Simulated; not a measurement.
YH3O3

```
CELL_PARAMETERS angstrom
6.13490 0.00000 0.00000
-3.06745 5.31298 0.00000
0.00000 0.00000 3.50224
ATOMIC_POSITIONS crystal
O 0.39055 0.30765 0.25000
O 0.08290 0.39055 0.75000
O 0.69235 0.08290 0.25000
O 0.60945 0.69235 0.75000
O 0.91710 0.60945 0.25000
O 0.30765 0.91710 0.75000
H 0.27028 0.13056 0.25000
H 0.13973 0.27028 0.75000
H 0.86944 0.13973 0.25000
H 0.72972 0.86944 0.75000
H 0.86027 0.72972 0.25000
H 0.13056 0.86027 0.75000
Y 0.33333 0.66667 0.25000
Y 0.66667 0.33333 0.75000
```

Space group P6₃/m; a generated structure, not necessarily the stable one; computed pressure about 5 GPa in this cell.

Computed with DFT, PAW plane waves, r2SCAN.

In a PAW calculation such maps are meaningful between the atoms, not at the nuclei.

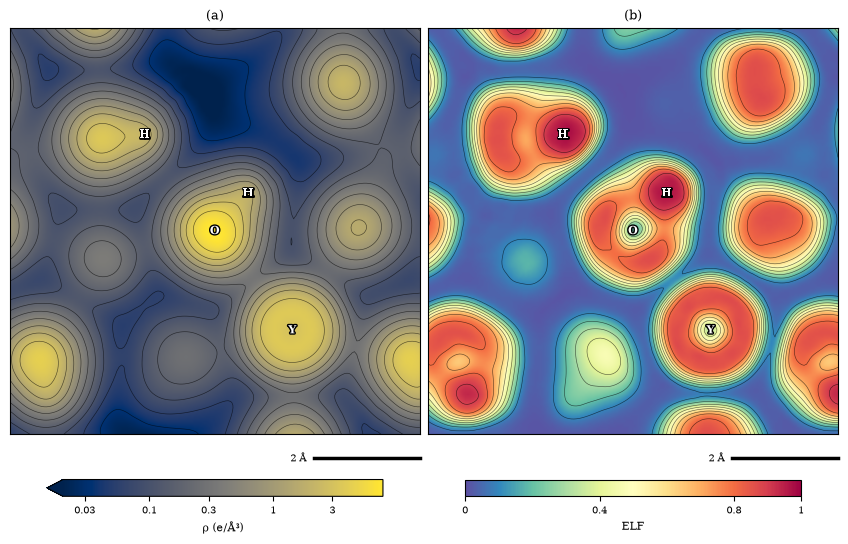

Figure 1. (a) valence charge density (pseudo); (b) electron localisation function on the (111) plane of the conventional cell.

Read the bonding off the picture.

Answer.
- Atoms in the plane: O, H and Y.
- Atoms just off the plane (O, 0.4 Å away and H, 0.3 Å away) can leave unmarked features too.
- O–H (0.96 Å): the density is about 3.8 e/Å³ at the midpoint; the ELF climbs to about 1 towards the hydrogen, as it does in any bond to H: an ordinary covalent bond to hydrogen.
- Y–O (2.39 Å): the density is about 0.33 e/Å³ at the midpoint; the ELF peaks at about 0.85 in the valence shell of O, 0.6 Å from its nucleus, and drops to about 0.10 between the two atoms (a largely ionic contact).
- Between the atoms the lowest density in this plane is 0.02 e/Å³.
- The features right at Y lie inside the PAW spheres, where the map follows smoothed inner orbitals and isn't to be read closely.

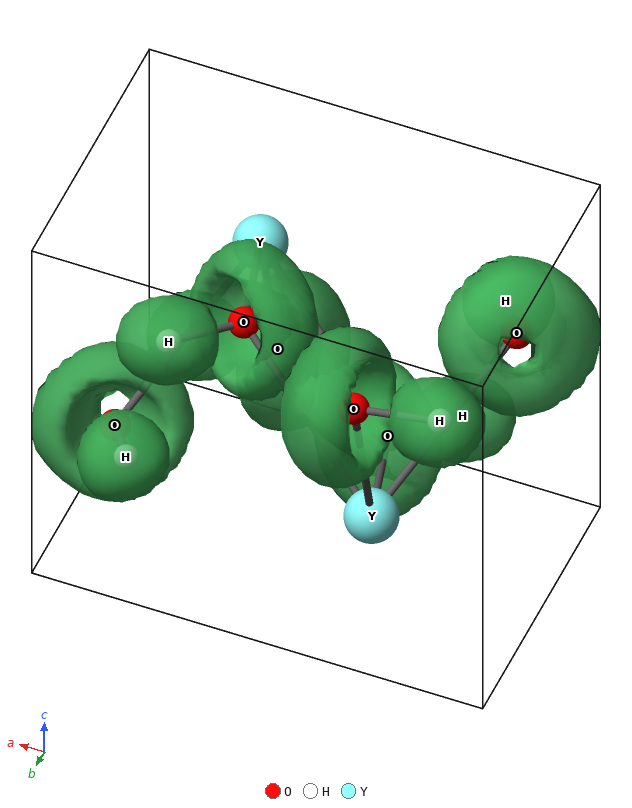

Figure 2. Isosurface of the ELF at 0.8 (green), seen at an oblique angle. Core shells and regions of very low density are left out. Sticks mark near contacts.

Describe the localisation domains.

Answer. The surface consists of six regions around hydrogen nuclei and six regions wrapped around O (the valence shell of each), counted in one cell of 14 atoms. Regions shared between cells count once.

Does the calculation give a band gap?

Answer. It is gapped, with a Kohn–Sham gap of 4.6 eV on the k-point mesh (the band edges may lie off the mesh, which would make the gap smaller).

What Bader charges does the calculation give?

Answer. Electrons move from Y towards O. Bader charges: O −1.32, H +0.55 and Y +2.30 e.

Time and hardware: the run behind this (14 atoms in its input) needed 5.1 min of wall time on 2 threads of Arm Neoverse N1, with a peak memory of 0.82 GiB. Command: `dft run input.yaml --threads 2 --pin off --max-ram 2560MiB --backend cpu --events-out ev --progress --plain --runs-dir out`. The host was shared, so the time is rough. The program was a development build.
